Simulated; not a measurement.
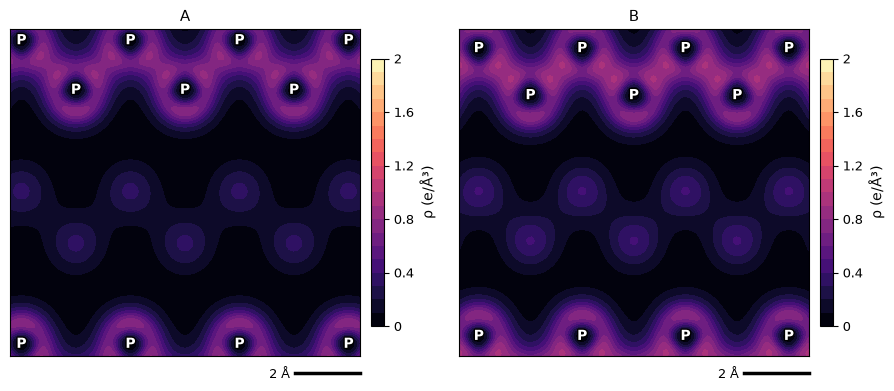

P. The valence electron density of two cells that differ in size, on the (110) plane of each (indices in the axes of the calculation cell), at one length scale and on one colour scale: A has 21.2 Å³ an atom and B 18.1.

These are results of DFT, r2SCAN, plane waves (500 eV) with PAW, scalar-relativistic, not measurements.

The density is the valence pseudo-density of a PAW calculation; it isn't the true density close to the nuclei.

**What changes from the larger cell to the smaller?**

From the larger cell to the smaller, the shortest P–P contact goes from 2.27 to 2.15 Å, and the density at its midpoint from 0.72 to 0.87 e/Å³; the pressure goes from −5 to 8 GPa.

Cost: of two timed runs behind this (r2SCAN equation of state), the shorter took 43 s of wall time and the longer 65 s, on one thread of Intel Xeon Platinum 8259CL (Skylake/Cascade Lake). Shared hosts; development build.
